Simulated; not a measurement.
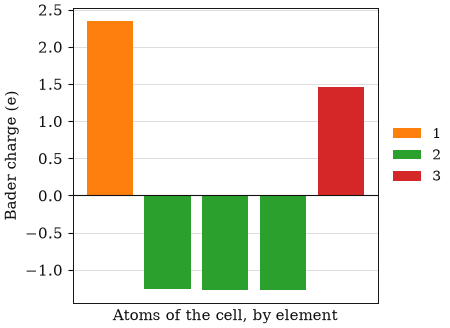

Bader charges of the atoms (positive: electrons lost).

System: TiPbO₃, space group P4mm (No. 99), 5 atoms in the cell; a = 3.84 Å, b = 3.84 Å, c = 3.86 Å, α = 90.00°, β = 90.00°, γ = 90.00°.

DFT with r2SCAN, PAW plane waves, no spin polarisation, 7×7×7 k mesh, Fermi-Dirac smearing of 0.036 eV.

> Which number is which element?

1 is Ti; 2 is O; 3 is Pb. The Bader charges are Ti +2.34 e, Pb +1.45 e and O −1.27 e.

The structure was built from a prototype or by substitution, so it need not be a known phase. The atoms aren't at rest in this cell (largest force 1.4 eV/Å), so the relaxed material can differ. The cell is at 16 GPa in this functional. Spin-orbit coupling is left out, which matters for Pb.

Cost: the run behind this (5 atoms in its input) needed 40 s (wall time) on one thread (processor not recorded). The program was a development build.
